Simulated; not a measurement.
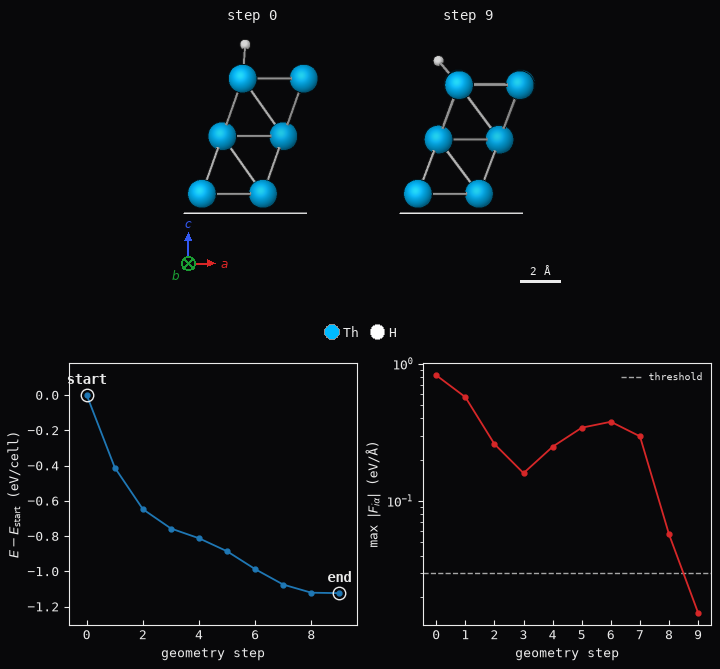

First and last geometry of a constrained relaxation of a slab of composition Th18H, with the history of the run. The picture is a ball-and-stick view of the cell of the calculation, outlined in the plane, without the vacuum (origin shifted), seen along the b axis.

It is H on Th(111), set down by a guess. The run was meant to prepare an end point of a later path (adatom hop) calculation, from a guessed geometry. 6 atoms are held fixed.

The calculation used DFT PBEsol, scalar-relativistic, plane waves, PAW.

Input file:
```yaml
crystal:
  lattice:
    - [7.184205, 0.0, 0.0]
    - [5.388154, 9.332556, 0.0]
    - [0.0, 0.0, 17.865879]
  atoms:
    - { symbol: Th, position: [0.1666667, 0.1111111, 0.0559726] }
    - { symbol: Th, position: [0.6666667, 0.1111111, 0.0559726] }
    - { symbol: Th, position: [0.1666667, 0.4444444, 0.0559726] }
    - { symbol: Th, position: [0.6666667, 0.4444444, 0.0559726] }
    - { symbol: Th, position: [0.1666667, 0.7777778, 0.0559726] }
    - { symbol: Th, position: [0.6666667, 0.7777778, 0.0559726] }
    - { symbol: Th, position: [-0.1666667, 0.2222222, 0.2201369] }
    - { symbol: Th, position: [0.3333333, 0.2222222, 0.2201369] }
    - { symbol: Th, position: [-0.1666667, 0.5555556, 0.2201369] }
    - { symbol: Th, position: [0.3333333, 0.5555556, 0.2201369] }
    - { symbol: Th, position: [-0.1666667, 0.8888889, 0.2201369] }
    - { symbol: Th, position: [0.3333333, 0.8888889, 0.2201369] }
    - { symbol: Th, position: [0.0, 0.0, 0.3843012] }
    - { symbol: Th, position: [0.5, 0.0, 0.3843012] }
    - { symbol: Th, position: [0.0, 0.3333333, 0.3843012] }
    - { symbol: Th, position: [0.5, 0.3333333, 0.3843012] }
    - { symbol: Th, position: [0.0, 0.6666667, 0.3843012] }
    - { symbol: Th, position: [0.5, 0.6666667, 0.3843012] }
    - { symbol: H, position: [0.5214106, 0.8168884, 0.4811338] }
basis:
  ecutwfc: 420.0
kpoints:
  mp_grid: { grid: [3, 2, 1] }
hamiltonian:
  xc: pbesol
scf:
  occupations: { method: gaussian, width: 0.05 }
  lower_state_search: "off"
relax:
  f_tol: 0.03
  max_steps: 60
  adjacent_minimum: "off"
  constraints: [{ sites: [0, 1, 2, 3, 4, 5] }]
output:
  write_density: true
  write_potential: true
  elf: true
  volumetric_format: npy
```

Command:
```bash
dft run input.yaml --threads 4 --pin off --max-ram 10240MiB --backend cpu --events-out ev --progress --plain --runs-dir out
```

> What do the curves and the structures tell?

It converged. After 9 geometry steps the energy has fallen by 1.124 eV per cell of the calculation. The largest force component left free by the constraints goes from 0.82 to 0.015 eV/Å. H19 moves most: 1.42 Å at 54° to the normal (−c side). Largest moves by element: H 1.42 Å, Th 0.35 Å. The cell stays as it was. Among the contacts that change: Th13–H19 3.678 → 2.348 Å, Th14–H19 2.570 → 2.348 Å, Th10–Th17 3.592 → 3.444 Å, Th1–Th12 3.592 → 3.451 Å. New near contacts form, among them: Th13–H19 (3.68 → 2.35 Å). Among the angles between lasting bonds that change: Th14–H19–Th18 91.9° → 96.4°. The run took 100 s on 4 threads of Intel(R) Xeon(R) 6975P-C (Granite Rapids) (shared host), peak memory 3.2 GiB.

Limits of the set-up: the periodic images lie only 7.2 Å apart, so the values are limited by the cell's size.
